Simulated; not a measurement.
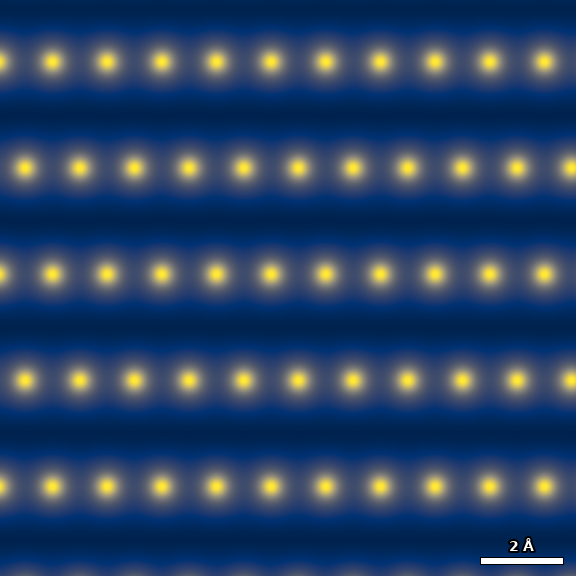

Projected-potential map of Ta (I4_1/amd, No. 141) along [201]. Computed as the sum of neutral-atom potentials (tabulated electron scattering factors, B = 0.5 Å²) projected along the beam and smoothed by 0.25 Å; brighter is more positive. The display is stretched by a gamma of 0.7; percentages refer to the linear signal. Model: coordinates from a relaxation with DFT r2SCAN, scalar-relativistic, plane waves, PAW; the starting structure was generated, so it need not be a known form of this composition.

### Describe what the image shows.

The columns repeat on a centred rectangular net of 1.35 × 5.26 Å (plane group c2mm). All columns are alike (Ta). The shortest distance between visible columns is 1.35 Å in projection. Along the beam the structure repeats every 10.88 Å (by the cell; the image doesn't show it).

### What mean inner potential do neutral atoms give for this crystal?

About 32 V (the sum of the forward scattering factors over the cell volume; bonding usually lowers the true value).

Run time: the r2SCAN cell relaxation behind this (2 atoms in its input) needed 6.1 min of wall time on one thread (processor not recorded). The program was a development build.
